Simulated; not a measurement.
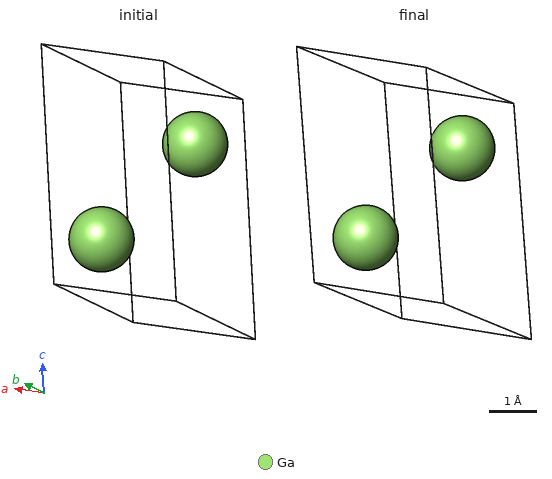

The structure of crystalline Ga (a generated structure, set up in P-1) before (left) and after (right) a relaxation, at one scale.

The picture is a spheres-only view of the cell of the calculation, seen from a free direction.

Method: DFT PBE, scalar-relativistic, plane waves, PAW.

Input
```yaml
crystal:
  lattice:
    - [2.7642325348, 0.0, 0.0]
    - [1.1282516645, 2.6553300514, 0.0]
    - [1.3769065742, -0.0858238745, 5.2201871276]
  atoms:
    - { symbol: Ga, position: [0.823335341, 0.6302063623, 0.2578917764] }
    - { symbol: Ga, position: [0.176664659, 0.3697936377, 0.7421082236] }
basis:
  ecutwfc: 420
kpoints:
  mp_grid: { grid: [22, 20, 12] }
hamiltonian:
  xc: pbe
scf:
  occupations: { method: gaussian, width: 0.1 }
output:
  forces: true
  stress: true
  eigenvalues: true
relax:
  adjacent_minimum: "off"
  f_tol: 0.01
  max_steps: 80
  cell: { stress_tol: 0.05 }
```

Run as
```bash
dft run input.yaml --threads 1 --pin off --max-ram 2560MiB --backend cpu --events-out ev --progress --plain --runs-dir out
```

Q: What changed between the two?

A: The run was cut off at its time limit before the relaxation converged, so the last structure is only a point on the way. After 3 accepted moves (4 points after the start) the energy has fallen by 10.4 meV per atom. Largest force component: 0.0073 eV/Å at the start, 0.0072 eV/Å at the end. The pressure goes from 0.16 to −0.06 GPa. The line search rejected the trial step at point 3 of the run, counted from 0. The largest moves relative to the cell, 0.070 Å, are those of Ga1 and Ga2. Ga1 goes roughly along [−1 1 0]. The volume changes by −0.3 %, with a 2.764 → 2.901 Å (+5.0 %), b 2.885 → 2.946 Å (+2.1 %), c 5.399 → 5.356 Å (−0.8 %), α 85.1° → 85.9°, β 75.2° → 73.3°, γ 67.0° → 60.9°. Near-neighbour distances that change, for instance: Ga1–Ga2 3.188 → 2.913 Å, Ga1–Ga1 3.119 → 2.965 Å, Ga1–Ga1 (another image) 2.764 → 2.901 Å, Ga1–Ga2 (another image) 2.958 → 3.023 Å. The space group stays P-1 (No. 2).

The PBE cell relaxation behind this (2 atoms in its input) was stopped at its time limit after 8.4 min of wall time on one thread of Arm Neoverse V2, with a peak memory of 1.7 GiB. The host was shared, and the program was a development build.
